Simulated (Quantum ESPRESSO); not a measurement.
## Run report: NiF$_{2}$, projected density-of-states run (part 3 of 3)

Continued. System: NiF$_{2}$ (P-3m1, 3 atoms in the cell). Method: Kohn-Sham DFT of a periodic cell, PBEsol, DFT+U, GBRV 1.5 PBEsol, spin-polarised (Quantum ESPRESSO 7.5); cutoff 612.26 eV, 3×3×2 k-mesh, Gaussian smearing of 0.05 eV, collinear spins. The structure was built on a prototype by a generator; it need not be a known phase.

Geometry of the input (Å; fractional positions):
```
2.8797  0.0000  0.0000
-1.4398  2.4939  0.0000
0.0000  0.0000  4.6455
Ni 0.0000  0.0000  0.0000
F  0.3333  0.6667  0.2520
F  0.6667  0.3333  0.7480
```

The program's output, continued:
```
   -97.7187 -58.2477 -58.2433 -58.2256 -16.4180 -16.3156  -0.1896   0.1509
     0.4931   1.1926   2.2090   2.4511   2.8979   3.5003   3.7262   4.5291
     4.8291  13.0163  16.6171  18.2386  21.8656  23.3626  23.5791  24.3130
    28.8413  30.1884  31.1106

          k = 0.3333 0.5774 0.0000 (  1152 PWs)   bands (ev):

   -97.7177 -58.2460 -58.2420 -58.2417 -16.2265 -16.2265   0.1872   0.1872
     0.5349   1.0889   1.0890   1.9807   3.2164   3.6980   3.6981   4.4674
     4.4674  16.1261  16.7944  16.7944  20.8398  21.4774  23.4152  23.4152
    28.6727  28.6727  34.7918

          k = 0.3333 0.5774-0.3099 (  1140 PWs)   bands (ev):

   -97.7176 -58.2460 -58.2420 -58.2417 -16.2256 -16.2256   0.1799   0.1799
     0.8594   0.9793   0.9793   1.5988   3.2231   3.5526   3.5527   4.8382
     4.8382  16.2060  16.8891  16.8891  18.9918  22.2577  22.2577  26.4043
    28.4205  31.5339  31.5339

          k = 0.3333-0.1925 0.0000 (  1160 PWs)   bands (ev):

   -97.7187 -58.2477 -58.2433 -58.2256 -16.5251 -16.2067   0.0582   0.3476
     0.5403   0.7906   2.1262   2.2289   2.8620   3.4511   3.7229   4.7279
     4.9276  12.6353  17.9708  18.7825  19.6706  22.9263  23.5819  24.5146
    30.3334  31.4664  32.7879

          k = 0.3333-0.1925-0.3099 (  1156 PWs)   bands (ev):

   -97.7187 -58.2477 -58.2433 -58.2256 -16.4180 -16.3156  -0.1896   0.1509
     0.4931   1.1926   2.2090   2.4511   2.8979   3.5003   3.7262   4.5291
     4.8291  13.0163  16.6171  18.2386  21.8656  23.3626  23.5791  24.3130
    28.8413  30.1884  31.1106

 ------ SPIN DOWN ----------

          k = 0.0000 0.0000 0.0000 (  1117 PWs)   bands (ev):

   -95.3672 -55.9588 -55.9588 -55.9310 -16.7397 -15.9730  -0.2463   2.0960
     2.0960   3.4051   3.4051   3.5760   4.4101   4.4102   4.7112   8.5698
     8.5699   9.6596  15.4327  19.3084  25.4091  25.4091  29.0831  29.5789
    29.6835  29.6835  33.6168

          k = 0.0000 0.0000-0.3099 (  1182 PWs)   bands (ev):

   -95.3672 -55.9588 -55.9588 -55.9310 -16.5392 -16.1985   0.4409   2.1583
     2.1583   2.3382   3.3118   3.3118   4.4101   4.4102   4.8149   8.6127
     8.6128  11.0867  13.8394  21.9336  24.0448  25.4732  25.4732  28.7121
    28.7121  30.0616  32.6505

          k = 0.0000 0.3849 0.0000 (  1160 PWs)   bands (ev):

   -95.3650 -55.9855 -55.9654 -55.9272 -16.2452 -15.8826   0.4642   1.1413
     1.5130   2.3358   2.6205   2.8018   4.3283   4.7804   4.9796   8.5824
     8.7238  12.9358  18.3056  19.0125  19.8427  23.1796  23.9286  24.6494
    30.4161  31.6247  32.9368

          k = 0.0000 0.3849-0.3099 (  1156 PWs)   bands (ev):

   -95.3649 -55.9855 -55.9654 -55.9272 -16.1269 -16.0036   0.2964   0.8280
     2.0685   2.2853   2.6754   2.8622   4.2507   4.7897   5.0377   8.4794
     8.6961  13.3387  16.8232  18.5439  22.0422  23.5836  23.9243  24.4677
    29.0635  30.3146  31.3395

          k = 0.3333 0.1925 0.0000 (  1160 PWs)   bands (ev):

   -95.3650 -55.9855 -55.9655 -55.9272 -16.2452 -15.8826   0.4642   1.1413
     1.5129   2.3358   2.6206   2.8018   4.3284   4.7805   4.9796   8.5824
     8.7239  12.9358  18.3056  19.0125  19.8427  23.1796  23.9286  24.6494
    30.4161  31.6247  32.9368

          k = 0.3333 0.1925-0.3099 (  1156 PWs)   bands (ev):

   -95.3649 -55.9855 -55.9655 -55.9272 -16.1269 -16.0036   0.2964   0.8280
     2.0683   2.2854   2.6755   2.8623   4.2508   4.7897   5.0378   8.4793
     8.6962  13.3387  16.8232  18.5439  22.0422  23.5836  23.9244  24.4677
    29.0635  30.3146  31.3395

          k = 0.3333 0.5774 0.0000 (  1152 PWs)   bands (ev):

   -95.3638 -55.9838 -55.9838 -55.9253 -15.9105 -15.9105   0.8402   1.0263
     1.0263   2.1502   2.1502   2.2505   4.5913   4.9117   4.9117   8.6217
     8.6218  16.6119  17.0441  17.0441  20.9703  21.7698  23.5519  23.5519
    28.9057  28.9057  34.9396

          k = 0.3333 0.5774-0.3099 (  1140 PWs)   bands (ev):

   -95.3638 -55.9838 -55.9838 -55.9253 -15.9088 -15.9088   0.7059   0.7059
     1.1793   1.8569   2.5613   2.5613   4.5982   4.8188   4.8188   8.7446
     8.7447  16.7028  17.1364  17.1364  19.1399  22.3773  22.3773  26.7327
    28.5895  31.8073  31.8073

          k = 0.3333-0.1925 0.0000 (  1160 PWs)   bands (ev):

   -95.3650 -55.9855 -55.9655 -55.9272 -16.2452 -15.8826   0.4642   1.1413
     1.5129   2.3358   2.6206   2.8018   4.3284   4.7805   4.9796   8.5824
     8.7239  12.9358  18.3056  19.0125  19.8427  23.1796  23.9286  24.6494
    30.4161  31.6247  32.9368

          k = 0.3333-0.1925-0.3099 (  1156 PWs)   bands (ev):

   -95.3649 -55.9855 -55.9655 -55.9272 -16.1269 -16.0036   0.2964   0.8281
     2.0683   2.2854   2.6755   2.8623   4.2508   4.7897   5.0378   8.4793
     8.6962  13.3387  16.8232  18.5439  22.0422  23.5836  23.9244  24.4677
    29.0635  30.3146  31.3395

     the Fermi energy is     6.2014 ev

!    total energy              =    -440.08109525 Ry
     estimated scf accuracy    <          9.2E-09 Ry
     smearing contrib. (-TS)   =      -0.00000000 Ry
     internal energy E=F+TS    =    -440.08109525 Ry

     The total energy is F=E-TS. E is the sum of the following terms:
     one-electron contribution =    -341.69237413 Ry
     hartree contribution      =     185.21600045 Ry
     xc contribution           =     -53.55026909 Ry
     ewald contribution        =    -230.08742074 Ry
     Hubbard energy            =       0.03296826 Ry

     total magnetization       =     2.00 Bohr mag/cell
     absolute magnetization    =     2.05 Bohr mag/cell

     convergence has been achieved in  52 iterations

     Forces acting on atoms (cartesian axes, Ry/au):

     atom    1 type  1   force =    -0.00000001   -0.00000002   -0.00000014
     atom    2 type  2   force =     0.00000031    0.00000855   -0.04406679
     atom    3 type  2   force =    -0.00000030   -0.00000853    0.04406693

     Total force =     0.062320     Total SCF correction =     0.000033

=------------------------------------------------------------------------------=
   JOB DONE.
=------------------------------------------------------------------------------=
```

File projwfc.out:
```
This program is part of the open-source Quantum ESPRESSO suite
     for quantum simulation of materials; please cite
         "P. Giannozzi et al., J. Phys.:Condens. Matter 21 395502 (2009);
         "P. Giannozzi et al., J. Phys.:Condens. Matter 29 465901 (2017);
         "P. Giannozzi et al., J. Chem. Phys. 152 154105 (2020);
          URL
     in publications or presentations arising from this work. More details at

     ./tmp/pwscf.save/

     IMPORTANT: XC functional enforced from input :
     Exchange-correlation= PBESOL
                           (   1   4  10   8   0   0   0)
     Any further DFT definition will be discarded
     Please, verify this is what you really want

     G-vector sticks info
     --------------------
     sticks:   dense  smooth     PW     G-vecs:    dense   smooth      PW
     Sum         745     367    121                25997     9139    1737

     Using Slab Decomposition

     Check: negative core charge=   -0.000003

     Optimized tetrahedron method (read from file)
     [opt_tetra]  Optimized tetrahedron method is used.

     Calling projwave ....

  Problem Sizes
  natomwfc =           21
  nbnd     =           27
  nkstot   =           76
  npwx     =         1170
  nkb      =           34

     Atomic states used for projection
     (read from pseudopotential files):

     state #   1: atom   1 (Ni ), wfc  1 (l=0 m= 1)
     state #   2: atom   1 (Ni ), wfc  2 (l=1 m= 1)
     state #   3: atom   1 (Ni ), wfc  2 (l=1 m= 2)
     state #   4: atom   1 (Ni ), wfc  2 (l=1 m= 3)
     state #   5: atom   1 (Ni ), wfc  3 (l=2 m= 1)
     state #   6: atom   1 (Ni ), wfc  3 (l=2 m= 2)
     state #   7: atom   1 (Ni ), wfc  3 (l=2 m= 3)
     state #   8: atom   1 (Ni ), wfc  3 (l=2 m= 4)
     state #   9: atom   1 (Ni ), wfc  3 (l=2 m= 5)
     state #  10: atom   1 (Ni ), wfc  4 (l=0 m= 1)
     state #  11: atom   1 (Ni ), wfc  5 (l=1 m= 1)
     state #  12: atom   1 (Ni ), wfc  5 (l=1 m= 2)
     state #  13: atom   1 (Ni ), wfc  5 (l=1 m= 3)
     state #  14: atom   2 (F  ), wfc  1 (l=0 m= 1)
     state #  15: atom   2 (F  ), wfc  2 (l=1 m= 1)
     state #  16: atom   2 (F  ), wfc  2 (l=1 m= 2)
     state #  17: atom   2 (F  ), wfc  2 (l=1 m= 3)
     state #  18: atom   3 (F  ), wfc  1 (l=0 m= 1)
     state #  19: atom   3 (F  ), wfc  2 (l=1 m= 1)
     state #  20: atom   3 (F  ), wfc  2 (l=1 m= 2)
     state #  21: atom   3 (F  ), wfc  2 (l=1 m= 3)

[... projections at each k point ...]
Lowdin Charges:

     Atom #   1: total charge =  17.4819, s =  2.3788, p =  6.8639, d =  8.2392,
                 spin up      =   9.5988, s =  1.1895,
                 spin up      =   9.5988, p =  3.4296, pz=  1.1436, px=  1.1430, py=  1.1430,
                 spin up      =   9.5988, d =  4.9797, dz2=  0.9956, dxz=  0.9980, dyz=  0.9980, dx2-y2=  0.9941, dxy=  0.9941,
                 spin down    =   7.8830, s =  1.1893,
                 spin down    =   7.8830, p =  3.4343, pz=  1.1428, px=  1.1457, py=  1.1457,
                 spin down    =   7.8830, d =  3.2595, dz2=  0.9918, dxz=  0.4091, dyz=  0.4090, dx2-y2=  0.7248, dxy=  0.7248,
                 polarization =   1.7158, s =  0.0002, p = -0.0047, d =  1.7203,
     Atom #   2: total charge =   7.2311, s =  1.8298, p =  5.4013, d =  0.0000,
                 spin up      =   3.6890, s =  0.9184,
                 spin up      =   3.6890, p =  2.7706, pz=  0.9321, px=  0.9192, py=  0.9192,
                 spin up      =   3.6890, d =  0.0000, dz2=  0.0000, dxz=  0.0000, dyz=  0.0000, dx2-y2=  0.0000, dxy=  0.0000,
                 spin down    =   3.5421, s =  0.9114,
                 spin down    =   3.5421, p =  2.6307, pz=  0.8844, px=  0.8732, py=  0.8732,
                 spin down    =   3.5421, d =  0.0000, dz2=  0.0000, dxz=  0.0000, dyz=  0.0000, dx2-y2=  0.0000, dxy=  0.0000,
                 polarization =   0.1468, s =  0.0070, p =  0.1398, d =  0.0000,
     Atom #   3: total charge =   7.2311, s =  1.8298, p =  5.4013, d =  0.0000,
                 spin up      =   3.6890, s =  0.9184,
                 spin up      =   3.6890, p =  2.7706, pz=  0.9321, px=  0.9192, py=  0.9192,
                 spin up      =   3.6890, d =  0.0000, dz2=  0.0000, dxz=  0.0000, dyz=  0.0000, dx2-y2=  0.0000, dxy=  0.0000,
                 spin down    =   3.5421, s =  0.9114,
                 spin down    =   3.5421, p =  2.6307, pz=  0.8844, px=  0.8732, py=  0.8732,
                 spin down    =   3.5421, d =  0.0000, dz2=  0.0000, dxz=  0.0000, dyz=  0.0000, dx2-y2=  0.0000, dxy=  0.0000,
                 polarization =   0.1468, s =  0.0070, p =  0.1398, d =  0.0000,
     Spilling Parameter:   0.0017

=------------------------------------------------------------------------------=
   JOB DONE.
=------------------------------------------------------------------------------=
```

File occup.txt:
```
 1.0000  0.0000  0.0000  0.0000  0.0000
 0.0000  1.0000  0.0000  0.0000  0.0000
 0.0000  0.0000  1.0000  0.0000  0.0000
 0.0000  0.0000  0.0000  1.0000  0.0000
 0.0000  0.0000  0.0000  0.0000  1.0000
 1.0000  0.0000  0.0000  0.0000  0.0000
 0.0000  1.0000  0.0000  0.0000  0.0000
 0.0000  0.0000  0.0000  0.0000  0.0000
 0.0000  0.0000  0.0000  1.0000  0.0000
 0.0000  0.0000  0.0000  0.0000  0.0000
 0.0000  0.0000  0.0000  0.0000  0.0000
 0.0000  0.0000  0.0000  0.0000  0.0000
 0.0000  0.0000  0.0000  0.0000  0.0000
 0.0000  0.0000  0.0000  0.0000  0.0000
 0.0000  0.0000  0.0000  0.0000  0.0000
 0.0000  0.0000  0.0000  0.0000  0.0000
 0.0000  0.0000  0.0000  0.0000  0.0000
 0.0000  0.0000  0.0000  0.0000  0.0000
 0.0000  0.0000  0.0000  0.0000  0.0000
 0.0000  0.0000  0.0000  0.0000  0.0000
 0.0000  0.0000  0.0000  0.0000  0.0000
 0.0000  0.0000  0.0000  0.0000  0.0000
 0.0000  0.0000  0.0000  0.0000  0.0000
 0.0000  0.0000  0.0000  0.0000  0.0000
 0.0000  0.0000  0.0000  0.0000  0.0000
 0.0000  0.0000  0.0000  0.0000  0.0000
 0.0000  0.0000  0.0000  0.0000  0.0000
 0.0000  0.0000  0.0000  0.0000  0.0000
 0.0000  0.0000  0.0000  0.0000  0.0000
 0.0000  0.0000  0.0000  0.0000  0.0000
```

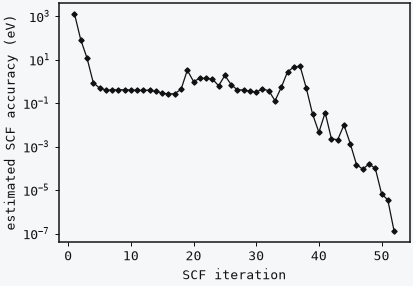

Convergence of the self-consistent field: estimated SCF accuracy against the iteration. The field takes 52 iterations in all.

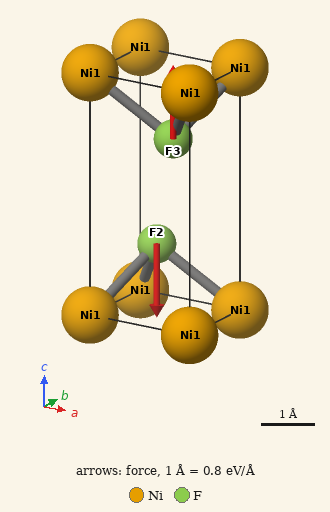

Forces on the atoms as red arrows (ball-and-stick view of the cell of the calculation, seen slightly off an axis; atoms are numbered from 1 in the order of the input). The largest act on F2, F3 (1.13 eV/Å). 

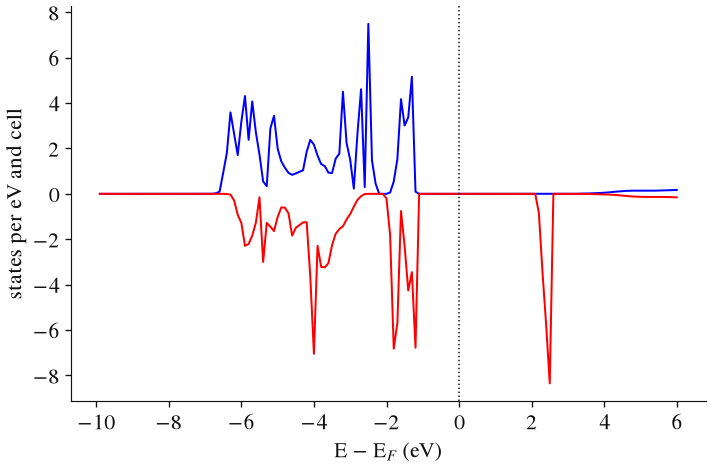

Density of states from the levels on the mesh of the run, whose fine structure reflects that mesh, with energies from the Fermi level of the run (spin down drawn downwards). At the top of the window the curve may fall because the computed bands end.

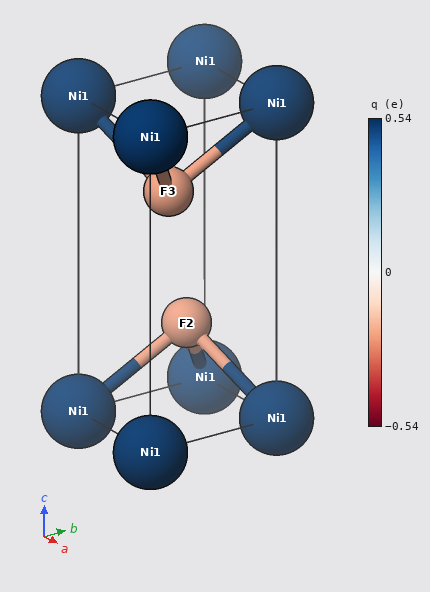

Löwdin charges, as the colour of each atom (ball-and-stick view of the cell of the calculation, seen slightly off an axis; atoms are numbered from 1 in the order of the input). By element: Ni +0.52 and F −0.23 e.

Key numbers:

```csv
quantity,value
outcome,converged
space group (tolerance 0.01 Å),P-3m1 (164)
electrons treated,32
free energy,−5987.6083 eV
Fermi energy,6.201 eV
gap on the k-point mesh,3.44 eV
net moment of the cell,2.00 μB
integrated absolute moment,2.05 μB
largest force (length of the vector),1.133 eV/Å
wall time,36 s
peak memory,0.15 GiB
```

Remarks:

Points of doubt noted for this run: coarse mesh. The k-point mesh may be coarse for a cell of this size, so the results may not be converged.

Hardware used: one thread of AMD EPYC 9R45 (Zen 5). The host was shared with other jobs.
